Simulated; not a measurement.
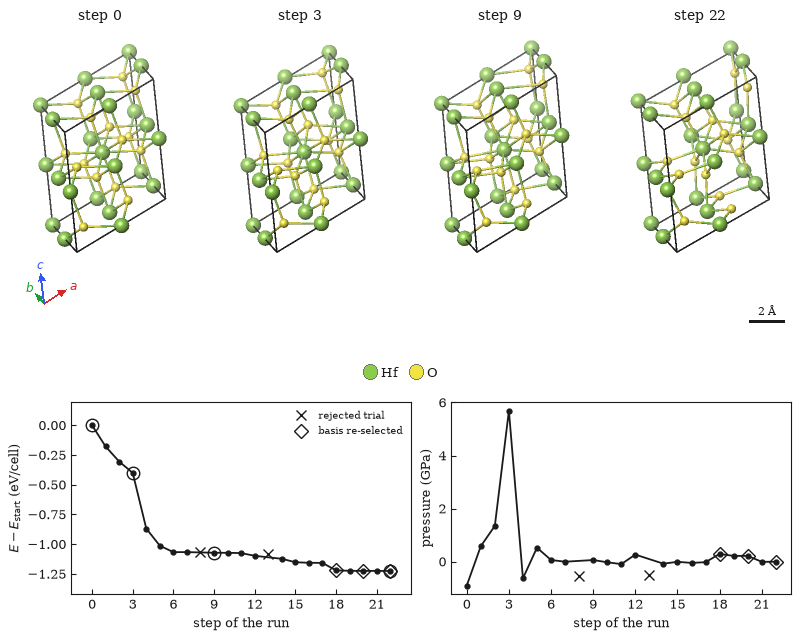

Frames of a relaxation of solid Hf8O15 (a generated structure, set up in P1) (coarse preliminary run), marked on the history of the run. The picture is a ball-and-stick view of the cell of the calculation, reduced to other axes, seen slightly off an axis. Lengths and directions refer to the drawn axes.

Case: 1 of 16 O atoms taken out at random.

The calculation used an electronic-structure code, DFT PBE, scalar-relativistic, plane waves, PAW. Set-up: plane-wave cutoff 420 eV; k-point mesh 2 × 2 × 2; occupations gaussian; smearing width 0.1 eV; mesh shifted by (0.5, 0.5, 0.5); no spin polarisation; cell and atoms relaxed; force threshold 0.04 eV/Å; at most 50 steps.

What happens along the run?

Answer. After 17 accepted moves (22 points after the start) the energy has fallen by 1.225 eV per cell of the calculation. Largest force component: 0.86 eV/Å at the start, 0.0054 eV/Å at the end. Pressure: −0.90 GPa at the start and 0.00 GPa at the end. The line search rejected the trial steps at points 8, 13 of the run, counted from 0. The SCF was repeated 3 times at an unchanged geometry on a basis and grid sized afresh for the cell, which shifted the energy by 63.2 meV per cell of the calculation at most. The atom that moves furthest relative to the cell is an O atom (0.55 Å roughly along [2 −1 0]). Largest moves by element: O 0.55 Å, Hf 0.30 Å. Cell: a 7.209 → 7.299 Å (+1.2 %), b 7.209 → 6.941 Å (−3.7 %), c 7.209 → 7.303 Å (+1.3 %), α 60.0° → 61.6°, β 60.0° → 62.1°, γ 60.0° → 61.6°. Volume +2.7 %. Near-neighbour distances that change, for instance: Hf–O 2.217 → 3.094 Å, Hf–O 2.202 → 2.987 Å, Hf–O 2.222 → 2.987 Å, Hf–O 2.239 → 2.908 Å. Near contacts open, among them: Hf–O (2.20 → 2.97 Å), Hf–O (2.20 → 2.99 Å), Hf–O (2.21 → 2.99 Å), Hf–O (2.22 → 2.99 Å). Among the angles between lasting bonds that change: O–Hf–O 179.2° → 153.1°, O–Hf–O 111.7° → 87.3°, O–Hf–O 179.2° → 155.1°. The space group (tolerance 0.01 Å) goes from P1 (No. 1) to Cm (No. 8). Energy changes below include the shifts from bases selected anew. From step 0 to 3: O atoms move most (0.26 Å), volume −1.4 %, energy −0.400 eV per cell of the calculation. From step 3 to 9: an O atom moves most (0.29 Å), volume +3.6 %, energy −0.672 eV per cell of the calculation. From step 9 to 22: an O atom moves most (0.32 Å), volume +0.6 %, energy −0.154 eV per cell of the calculation.

The PBE cell relaxation behind this (23 atoms in its input) needed 3.6 min of wall time on 4 threads of Arm Neoverse V2, with a peak memory of 1.2 GiB. Command: `dft run input.yaml --threads 4 --pin off --max-ram 9216MiB --backend cpu --events-out ev --progress --plain --runs-dir out`. The host was shared, and the program was a development build.
